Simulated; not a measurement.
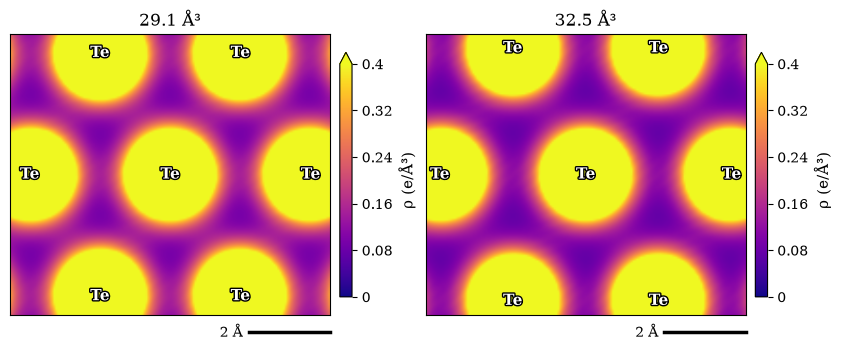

Te. The valence pseudo-density of cells scaled evenly to different volumes (given per atom above each panel), on the (010) plane of each (indices in the axes of the cell below), at one length scale and on one colour scale.

A generated structure, not necessarily the stable one.

Method: DFT, RPBE, plane waves (420 eV) with PAW, scalar-relativistic.

In a PAW calculation such maps are meaningful between the atoms, not at the nuclei.

The largest cell:

```xyz
1
Lattice="0.0000 2.5342 2.5342 2.5342 0.0000 2.5342 2.5342 2.5342 0.0000" Properties=species:S:1:pos:R:3 pbc="T T T"
Te    0.0000    0.0000    0.0000
```

| volume (Å³/atom) | Te–Te contact in the plane (Å) | ρ at its midpoint (e/Å³) | 
| --- | --- | --- |
| 29.06 | 3.451 | 0.148 | 
| 30.23 | 3.497 | ? | 
| 32.55 | 3.584 | 0.123 | 

What values belong in the row with question marks?

Answer. Over the known rows ln ρ falls by 1.39 per Å of Te–Te distance (the line through the two), which gives 0.139 e/Å³ at 3.497 Å; the calculation gives 0.139 e/Å³.

Run times: 3 timed runs behind this took 1.1 to 1.8 s of wall time each, on 2 threads of Intel Xeon Platinum 8375C (Ice Lake). The hosts were shared, so the times are rough. The program was a development build.
